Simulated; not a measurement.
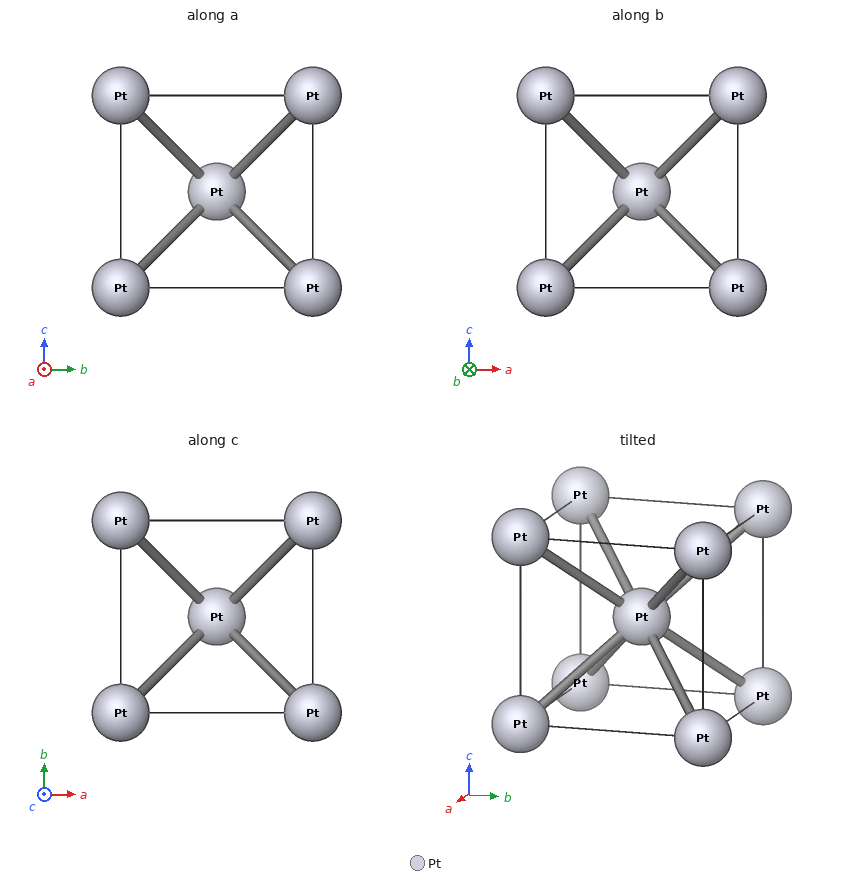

Ball-and-stick representation of a periodic structure, projected along the a axis, along the b axis, along the c axis and slightly off an axis. Lines trace the edges of the conventional unit cell.

Lattice parameters: a = 3.2200 Å, b = 3.2200 Å, c = 3.2200 Å, α = 90.000°, β = 90.000°, γ = 90.000°.

### Set out the cell and atoms as a CIF in P1 with every atom of the cell.

```cif
data_structure
_symmetry_space_group_name_H-M 'P 1'
_symmetry_Int_Tables_number 1
_cell_length_a 3.2200
_cell_length_b 3.2200
_cell_length_c 3.2200
_cell_angle_alpha 90.000
_cell_angle_beta 90.000
_cell_angle_gamma 90.000
_cell_volume 33.39
loop_
_atom_site_label
_atom_site_type_symbol
_atom_site_fract_x
_atom_site_fract_y
_atom_site_fract_z
_atom_site_occupancy
Pt1 Pt 0.0000 0.0000 0.0000 1
Pt2 Pt 0.5000 0.5000 0.5000 1
```

The initial geometry was a structure type filled with this element by a generator (whether the element takes this form wasn't checked). Earlier steps of the study may have refined or changed the cell and positions. A calculation with the program used it as input.

At this level of theory the cell isn't at rest (stretched, at -8 GPa), so its distances can differ from those at equilibrium, the more so the softer the solid.

The revPBE equation of state behind this needed 1.2 s of wall time on 2 threads of Intel Xeon Platinum 8259CL (Skylake/Cascade Lake). Launch command: `dft run input.yaml --threads 2 --pin off --max-ram 5120MiB --backend cpu --events-out ev --progress --plain --runs-dir out`. The host was shared, and the program was a development build.
